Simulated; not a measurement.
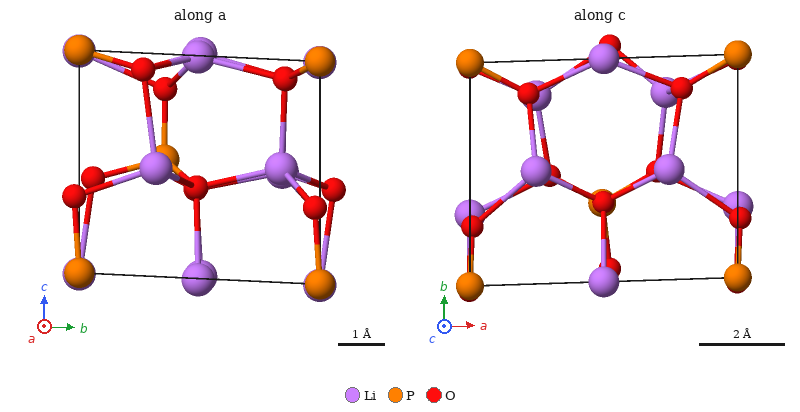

An orthographic ball-and-stick view of the structure, along the a axis and along the c axis. Atoms at the boundary of the unit cell (the box) are drawn once for each face, edge or corner they touch.

Li$_{3}$PO$_{4}$, a = 6.34 Å, b = 5.28 Å, c = 4.88 Å, α = 92.73°, β = 90.15°, γ = 88.17°.

Level of theory and settings: unnamed code, DFT, PAW plane waves, BLYP, a 420 eV plane-wave basis, the zone sampled with 3×4×4 points, Fermi-Dirac smearing of 0.1 eV, no spin polarisation.

### Predict the gap.

An insulator at this level, with a gap of 5.59 eV on the k-mesh (the true edges may lie between mesh points, so the gap can be somewhat smaller).

### State the hydrostatic pressure.

The computed pressure is -1.3 GPa (stretched: it would shrink). The stress isn't hydrostatic: its largest component is 4.7 GPa in size.

About the cell: it is a known structure type with the cell strained and the atoms shaken on purpose, and it is unrelaxed. A calculation with the program used it as input.

At this level of theory the cell isn't at rest (force components up to 5.5 eV/Å), so its distances can differ from those at equilibrium, the more so the softer the solid.

Time and hardware: the run behind this (16 atoms in its input) took 40 s of wall time on 2 threads (processor not recorded). Launch command: `dft run input.yaml --threads 2 --pin off --max-ram 2560MiB --backend cpu --events-out ev --progress --plain --runs-dir out`. The program was a development build.
